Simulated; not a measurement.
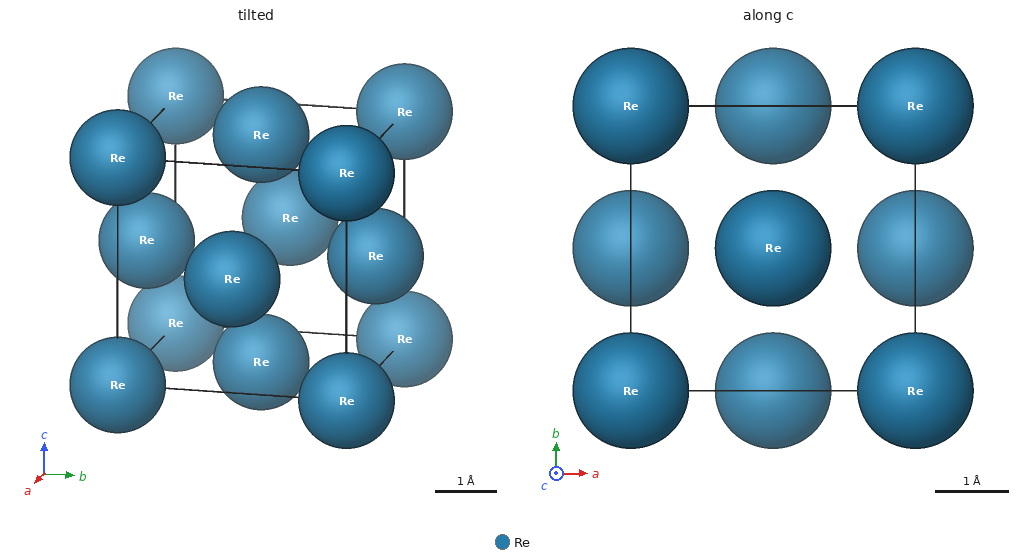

The figure gives a spheres-only picture of the atoms, viewed slightly off an axis and along the c axis. Lines trace the edges of the conventional unit cell.

Re, face-centred cubic (Cu type), space group Fm-3m (No. 225), a = 3.915 Å, b = 3.915 Å, c = 3.915 Å, α = 90.00°, β = 90.00°, γ = 90.00°. Provenance: a random cell made by a generator, so it need not be a real form of the element. Earlier steps of the study, as a rule a relaxation of our own, may have changed the cell and positions, so they can lie some per cent off the listed ones. It was run through an electronic-structure code as a DFT input.

This one geometry was computed with an electronic-structure code (DFT, plane waves, PAW) at four levels of theory: PBEsol, r2SCAN, PBE with spin-orbit coupling and PBE.

**Which level gives the highest pressure at this volume, and what does that say about its equilibrium volume?**

Highest: PBE with spin-orbit coupling (0.5 GPa) and PBE (0.0 GPa), which points to the largest equilibrium volume. Lowest, with the smallest volume: PBEsol (-9.8 GPa). Levels within 0.5 GPa of each other can't be told apart.

**How does the band gap change with the level of theory?**

All levels give a metal.

**Collect the results in a table.**

| level | cutoff (eV) | k-mesh of the run's cell | gap (eV) | pressure (GPa) |
| --- | --- | --- | --- | --- |
| PBEsol | 420 | 28×28×28 | metal | -9.8 |
| r2SCAN | 500 | 28×28×28 | metal | -6.3 |
| PBE with spin-orbit coupling | 420 | 28×28×28 | metal | 0.5 |
| PBE | 420 | 28×28×28 | metal | 0.0 |

Gaps are taken on the k-mesh, the band path or extra points of each run.

Wall time of the runs: PBEsol single point, 18 s; PBE single point, 23 s; r2SCAN single point, 29 s; PBE single point with spin-orbit coupling, 37 s. They ran on one thread of Intel Xeon at 2.7 GHz. Launch command: `dft run input.yaml --threads 1 --pin off --max-ram 2560MiB --backend cpu --events-out ev --progress --plain --runs-dir out`. This isn't a like-for-like benchmark. The hosts were shared with other jobs. The program was a development build.
